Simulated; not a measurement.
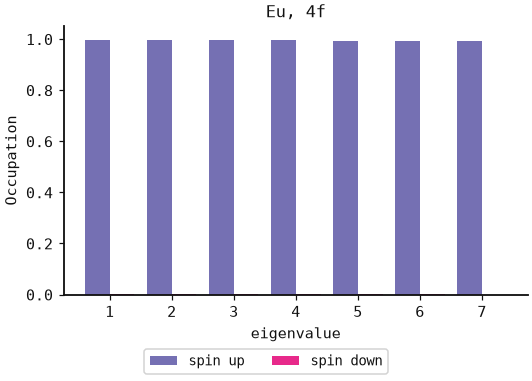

Eigenvalues of the local occupation matrix of the f shell (Löwdin-orthogonalised atomic projectors).

System: EuS, space group Fm-3m, 2 atoms in the cell. Starting structure of the relaxation:

```cif
data_structure
_symmetry_space_group_name_H-M 'P 1'
_symmetry_Int_Tables_number 1
_cell_length_a 4.1532
_cell_length_b 4.1532
_cell_length_c 4.1532
_cell_angle_alpha 60.000
_cell_angle_beta 60.000
_cell_angle_gamma 60.000
_cell_volume 50.66
loop_
_atom_site_label
_atom_site_type_symbol
_atom_site_fract_x
_atom_site_fract_y
_atom_site_fract_z
_atom_site_occupancy
Eu1 Eu 0.50000 0.50000 0.50000 1
S1 S 0.00000 0.00000 0.00000 1
```

Level of theory: DFT PBEsol+U, scalar-relativistic, plane waves, PAW, Ueff = 6 eV on Eu f, spin-polarised, 10×10×10 k mesh, 420 eV cutoff, Gaussian smearing of 0.02 eV.

What configuration do these occupations show?

Answer. Counting eigenvalues over 0.6 as filled, Eu has 7 filled f states (f⁷), 7 up and 0 down; the eigenvalues sum to 7.0.

The run may have settled in a state above the lowest, so this need not be the ground state. Spin-orbit coupling is left out, which matters for Eu. Open shells can settle in several states, and this one need not be the lowest.

The PBEsol+U cell relaxation behind this (2 atoms in its input) took 2.8 s (wall time) on 8 threads of Arm Neoverse V1, with a peak memory of 0.49 GiB. Launch command: `dft run input.yaml --threads 8 --pin off --max-ram 14336MiB --backend cpu --events-out ev --progress --plain --runs-dir out`. The host was shared with other jobs. The program was a development build.
